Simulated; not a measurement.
**Zn$_{3}$CdSe$_{4}$: density, localisation and related maps**

```cif
data_structure
_symmetry_space_group_name_H-M 'P 1'
_symmetry_Int_Tables_number 1
_cell_length_a 5.8508
_cell_length_b 5.8508
_cell_length_c 11.6667
_cell_angle_alpha 90.000
_cell_angle_beta 90.000
_cell_angle_gamma 90.000
_cell_volume 399.38
loop_
_atom_site_label
_atom_site_type_symbol
_atom_site_fract_x
_atom_site_fract_y
_atom_site_fract_z
_atom_site_occupancy
Zn1 Zn 0.50000 0.00000 0.25000 1
Zn2 Zn 0.00000 0.50000 0.75000 1
Zn3 Zn 0.00000 0.50000 0.25000 1
Zn4 Zn 0.50000 0.00000 0.75000 1
Zn5 Zn 0.00000 0.00000 0.50000 1
Zn6 Zn 0.50000 0.50000 0.00000 1
Cd1 Cd 0.00000 0.00000 0.00000 1
Cd2 Cd 0.50000 0.50000 0.50000 1
Se1 Se 0.73672 0.26328 0.13066 1
Se2 Se 0.23672 0.76328 0.63066 1
Se3 Se 0.26328 0.73672 0.13066 1
Se4 Se 0.76328 0.23672 0.63066 1
Se5 Se 0.26328 0.26328 0.86934 1
Se6 Se 0.76328 0.76328 0.36934 1
Se7 Se 0.23672 0.23672 0.36934 1
Se8 Se 0.73672 0.73672 0.86934 1
```

Space group I-42m; a generated structure, not necessarily the stable one.

The calculation used DFT PBE, scalar-relativistic, plane waves, PAW.

The density is the valence pseudo-density of a PAW calculation; it isn't the true density close to the nuclei.

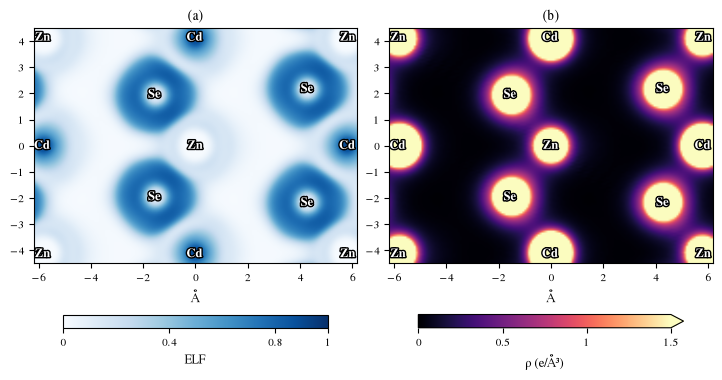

Figure 1. (a) ELF; (b) valence pseudo-density on the (11̄0) plane of the conventional cell.

Q: What does the map show?

A:
- Atoms in the plane: Zn, Cd and Se.
- Zn–Se (2.48 Å): the density is about 0.44 e/Å³ at the midpoint; the ELF is about 0.60 at the midpoint.
- Cd–Se (2.66 Å): ρ at the midpoint is about 0.37 e/Å³; the ELF is about 0.40 at the midpoint and 0.15 at its lowest between the atoms.
- Between the atoms the lowest density in this plane is 0.01 e/Å³.
- The features right at Cd lie inside the PAW spheres, where the map follows smoothed inner orbitals and isn't to be read closely.

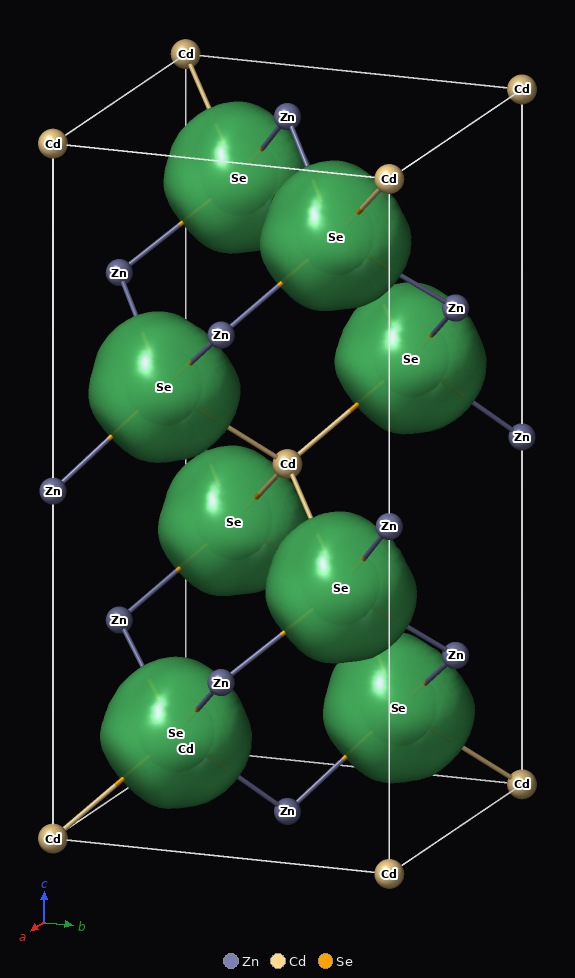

Figure 2. Isosurface of the electron localisation function at 0.7 (green), seen slightly off an axis. Only the valence region is drawn (cores and ρ < 0.01 e/Å³ removed). Sticks mark near contacts.

Q: Where are the electrons localised?

A: At this value the surface marks out eight regions wrapped around Se (the valence shell of each), counted in one cell of 16 atoms. Regions shared between cells count once.

Q: Which way does charge flow, and how much by Bader's partition?

A: Electrons move from Zn and Cd towards Se. Bader charges: Zn +0.75, Cd +0.71 and Se −0.74 e.

Q: Does the calculation make it a metal, or give it a gap?

A: It is gapped, with a Kohn–Sham gap of 0.93 eV on the k-point mesh (the band edges may lie off the mesh, which would make the gap smaller).

The PBE single point behind this (8 atoms in its input) needed 5.1 min on one thread of Intel Xeon 6975P-C (Granite Rapids), with a peak memory of 1.6 GiB. The command was `dft run input.yaml --threads 1 --pin off --max-ram 2560MiB --backend cpu --events-out ev --progress --plain --runs-dir out`. The host was shared with other jobs. The program was a development build.
